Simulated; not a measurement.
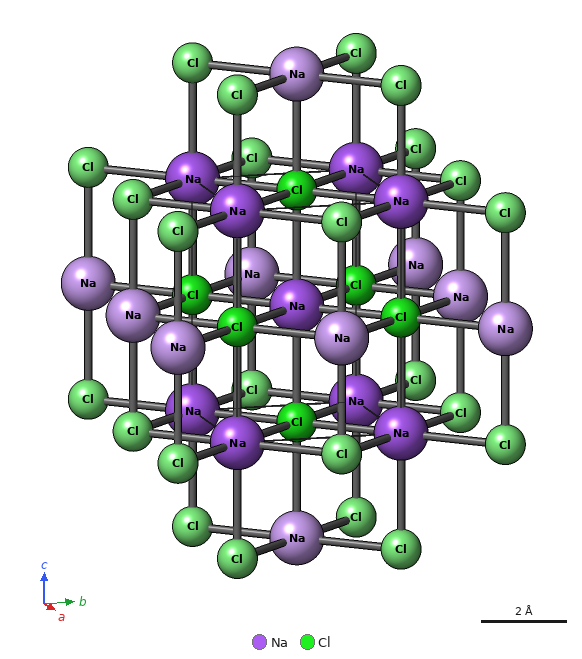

An orthographic ball-and-stick view of the structure, slightly off an axis. One conventional unit cell is framed, with atoms on its boundary repeated. Bonds that leave the box are completed with the atoms at their other ends, in fainter colours.

NaCl, space group Immm (No. 71), a = 3.899 Å, b = 4.028 Å, c = 5.605 Å, α = 90.00°, β = 90.00°, γ = 90.00°. The structure comes from a structure type filled with these elements by a generator (whether the compound takes this form wasn't checked). The cell was then strained or its atoms displaced on purpose. It was run through an electronic-structure code as a DFT input.

This one geometry was computed with an electronic-structure code (DFT, plane waves, PAW) at three levels of theory: r2SCAN, PBE and HSE06. It was relaxed with r2SCAN and then strained.

**How does the band gap change with the level of theory?**

PBE: a gap of 5.11 eV, direct; r2SCAN: a gap of 5.90 eV, direct; HSE06: a gap of 6.49 eV, direct.

**Collect the results in a table.**

| level | cutoff (eV) | k-mesh of the run's cell | gap (eV) | pressure (GPa) |
| --- | --- | --- | --- | --- |
| r2SCAN | 500 | 8×8×8 | 5.90 | 0.0 |
| PBE | 420 | 8×8×8 | 5.11 | 1.3 |
| HSE06 | 420 | 6×6×6 | 6.49 | 0.7 |

Gaps are taken on the k-mesh, the band path or extra points of each run.

Wall-clock times with 2 atoms in the input: PBE single point, 0.78 s; r2SCAN single point, 1.7 s; HSE06 single point, 18 s. They ran on 4 threads (processor not recorded). Launch command: `dft run input.yaml --threads 4 --pin off --max-ram 3686MiB --backend cpu --events-out ev --progress --plain --runs-dir out`. The times give a sense of scale, and aren't a controlled comparison. The program was a development build.
